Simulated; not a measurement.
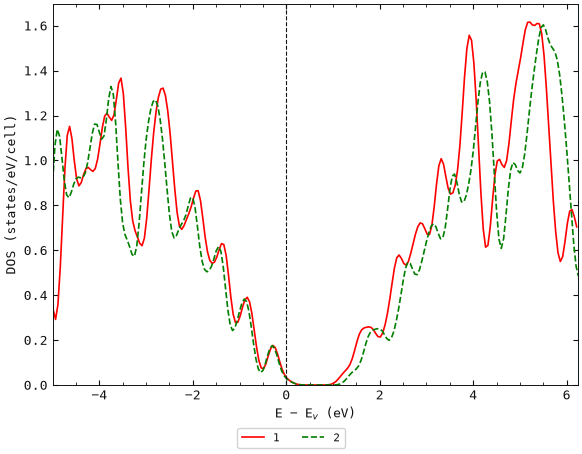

Total densities of states of BP, space group F-43m, 2 atoms in the cell, zincblende type, by two methods on the same cell. The curves are built from the levels of the k mesh with Gaussians 0.3 eV wide, which also blur the band edges. Each is counted from its own valence-band top.

> Which curve is which? The methods: PBE, r2SCAN.

1 is PBE; 2 is r2SCAN. PBE gives a gap of 1.24 eV and r2SCAN gives a gap of 1.42 eV.

Settings. PBE: DFT, PBE, plane waves, PAW, no spin polarisation, 10×10×10 k mesh, 420 eV cutoff, Fermi-Dirac smearing of 0.02 eV. r2SCAN: DFT, r2SCAN, plane waves, PAW, no spin polarisation, 10×10×10 k mesh, 500 eV cutoff.

Wall-clock times with 2 atoms in the input: PBE single point, 4.1 s; r2SCAN single point, 6.6 s. They ran on 2 threads (processor not recorded). Each time covers all that its run computed. The program was a development build.
